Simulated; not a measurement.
SrIF

The calculation's input:

```
crystal:
  lattice:
    - [4.2435319282, 0.0, 0.0]
    - [0.0, 4.2435319282, 0.0]
    - [0.0, 0.0, 8.7835409973]
  atoms:
    - { symbol: F, position: [0.5, 0.5, 0.0] }
    - { symbol: F, position: [0.0, 0.0, 0.0] }
    - { symbol: Sr, position: [0.5, 0.0, 0.8495391403] }
    - { symbol: Sr, position: [0.0, 0.5, 0.1504608597] }
    - { symbol: I, position: [0.5, 0.0, 0.33204744] }
    - { symbol: I, position: [0.0, 0.5, 0.66795256] }
kpoints:
  mp_grid: { grid: [8, 8, 4] }
  band_path:
    path:
      - [0.0, 0.0, 0.0]
      - [0.0, 0.5, 0.0]
      - [0.5, 0.5, 0.0]
      - [0.0, 0.0, 0.5]
      - [0.0, 0.5, 0.5]
      - [0.5, 0.5, 0.5]
    npoints: 1
hamiltonian:
  xc: r2scan
  dispersion: rvv10
scf:
  occupations: { method: fermi_dirac, width: 0.03 }
  n_extra_bands: 5
output:
  forces: true
  stress: true
  eigenvalues: true
  write_density: true
  write_potential: true
  elf: true
  volumetric_format: npy
```

Run with:

```sh
dft run input.yaml --threads 2 --pin off --max-ram 2211MiB --backend cpu --events-out ev --progress --plain --runs-dir out
```

Below, planes, directions and counts refer to the conventional cell (a = 4.24 Å, b = 4.24 Å, c = 8.78 Å, α = 90.00°, β = 90.00°, γ = 90.00°).

Space group P4/nmm; started from the PbFCl prototype, which need not be the ambient phase.

All numbers below come from DFT, r2SCAN+rVV10, plane waves, PAW.

> What will maps of the valence pseudo-density and electron localisation function show?

Sr–F (2.50 Å): ρ is about 0.22 e/Å³ halfway; the ELF is about 0.05 at the midpoint (a closed-shell, largely ionic contact).

> Does the calculation give a band gap?

It is gapped, with a Kohn–Sham gap of 5.0 eV on the k-point mesh, an upper bound to the gap of this method.

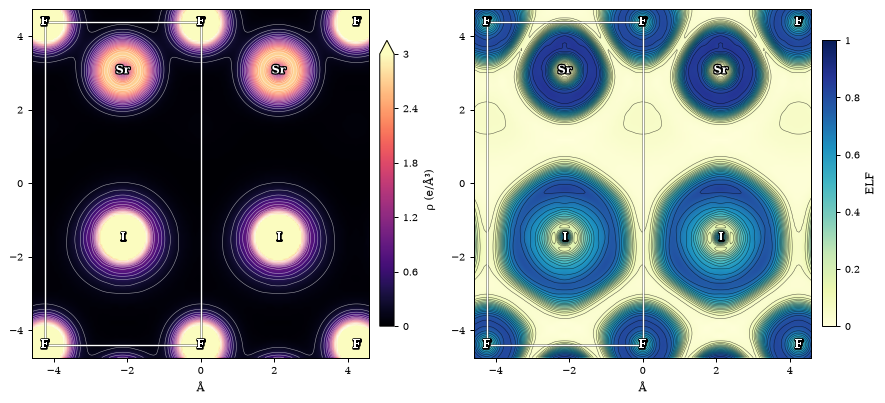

Computed valence pseudo-density and electron localisation function on the (010) plane of the conventional cell, in this order. 

Run time: the r2SCAN+rVV10 single point behind this (6 atoms in its input) took 27 s on 2 threads of Arm Neoverse V2, with a peak memory of 0.97 GiB. The host was shared, so the time is rough. The program was a development build.
